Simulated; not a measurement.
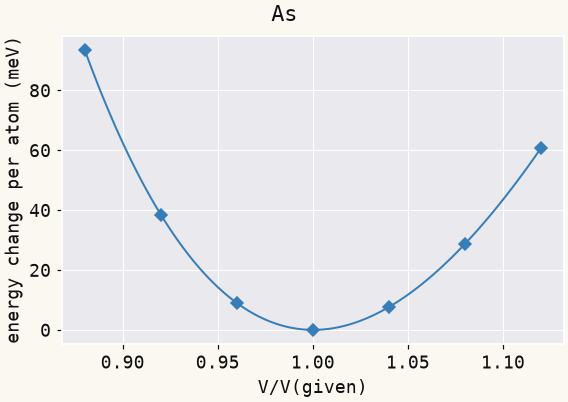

The picture above shows the energy change per atom against V/V(given) for As, space group P6_3/mmc (No. 194).

The given structure:
```cif
data_structure
_symmetry_space_group_name_H-M 'P 1'
_symmetry_Int_Tables_number 1
_cell_length_a 3.0285
_cell_length_b 3.0285
_cell_length_c 4.6282
_cell_angle_alpha 90.000
_cell_angle_beta 90.000
_cell_angle_gamma 120.000
_cell_volume 36.76
loop_
_atom_site_label
_atom_site_type_symbol
_atom_site_fract_x
_atom_site_fract_y
_atom_site_fract_z
_atom_site_occupancy
As1 As 0.33333 0.66667 0.25000 1
As2 As 0.66667 0.33333 0.75000 1
```

How it was computed, with an electronic-structure code: plane-wave DFT, scalar-relativistic PAW made under PBE with cores redone for the functional, no dispersion; the given relaxed cell is scaled uniformly, energy at zero smearing counts from the unscaled cell, pressure at the given Fermi-Dirac smearing is positive in compression. Level: PBEsol, no spin polarisation.

- wave cutoff: 420 eV
- smearing width: 0.1 eV
- k mesh: 13×13×8

V(given) is 18.38 Å³/atom.

From this curve and the settings, what does the calculation give for the pressure at the same points?

The pressure falls from 15.30 GPa at V/V(given) 0.88 to −7.95 GPa at 1.12, and changes sign near 1.00.

```json
{"V/V(given)": "0.88", "pressure (GPa)": "15.30"}
{"V/V(given)": "0.92", "pressure (GPa)": "9.09"}
{"V/V(given)": "0.96", "pressure (GPa)": "4.11"}
{"V/V(given)": "1.00", "pressure (GPa)": "0.10"}
{"V/V(given)": "1.04", "pressure (GPa)": "-3.16"}
{"V/V(given)": "1.08", "pressure (GPa)": "-5.80"}
{"V/V(given)": "1.12", "pressure (GPa)": "-7.95"}
```

Timing: 7 timed runs behind this (PBEsol equation of state; inputs of 2 atoms) took 1.6 to 2.3 s of wall time each (median 2 s), on 2 threads of Intel Xeon Platinum 8375C (Ice Lake). The hosts were shared, and the program was a development build.
